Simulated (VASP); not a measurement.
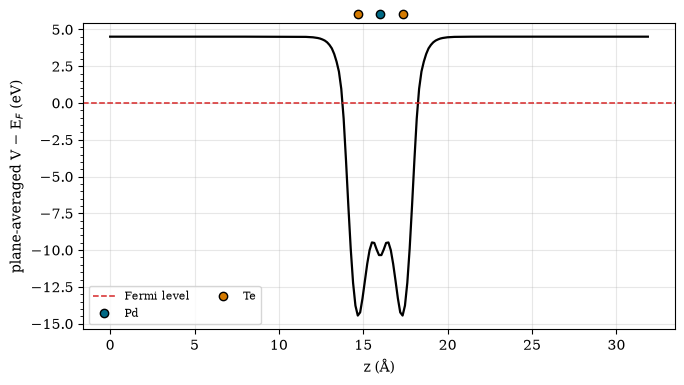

Figure 1: Te₂Pd (slab). Plane average of the electrostatic potential energy of an electron across the slab. Circles mark the heights of the atoms.

Not relaxed (largest force 0.7 eV/Å).

Theory: Kohn-Sham DFT of a periodic cell, PBE with D3(BJ), VASP PAW PBE potentials, recommended (VASP 6.6.1).

In a PAW calculation such maps are meaningful between the atoms, not at the nuclei.

Question: How far above the Fermi level of the calculation is the vacuum level?

Answer: 4.5 eV. The slab has a gap, so where the Fermi level lies in it, or at its edge, is a convention, and this isn't a work function in the metallic sense.

Question: How thick is the slab, and how wide the vacuum?

Answer: The outermost nuclei are 2.7 Å apart, in 3 atomic planes; the rest of the cell's height, 29.3 Å, is vacuum.

Time and hardware: the PBE+D3(BJ) single point behind this (3 atoms in its input) took 2.4 min of wall time on one MPI rank of Intel Xeon 6975P-C (Granite Rapids). Launch command: `mpirun -np 1 vasp_std > vasp.out`. The host was shared with other jobs.
